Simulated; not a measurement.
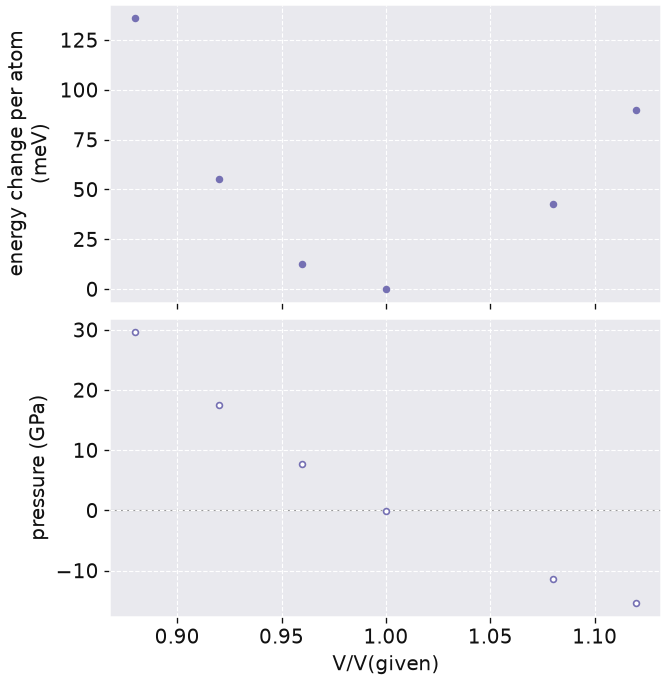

The picture above shows the energy change per atom and pressure against V/V(given) for Fe, space group Fd-3m (No. 227).

The given structure:
```
CELL_PARAMETERS angstrom
0.00000 2.40241 2.40241
2.40241 0.00000 2.40241
2.40241 2.40241 0.00000
ATOMIC_POSITIONS crystal
Fe 0.12500 0.12500 0.12500
Fe 0.87500 0.87500 0.87500
```

Calculation: plane-wave DFT, scalar-relativistic PAW made under PBE with cores redone for the functional, no dispersion; the given relaxed cell is scaled uniformly, energy at zero smearing counts from the unscaled cell, pressure at the given Fermi-Dirac smearing is positive in compression. Level: PBEsol, spin-polarised. The state reached is without moments.

```tsv
setting	value
wave cutoff	420 eV
smearing width	0.05 eV
k mesh	13×13×13
```

V(given) is 13.87 Å³/atom.

The point at V/V(given) 1.04 is left out of the plot. What does the calculation give there?

| V/V(given) | energy change per atom (meV) | pressure (GPa) |
| --- | --- | --- |
| 1.04 | 12 | −6.30 |

Note: search for a lower magnetic state is off.

Timing: 7 timed runs behind this (PBEsol equation of state; inputs of 2 atoms) took 12 to 17 s of wall time each (median 12 s), on 2 threads of Arm Neoverse V2. The hosts were shared, so the times are rough. The program was a development build.
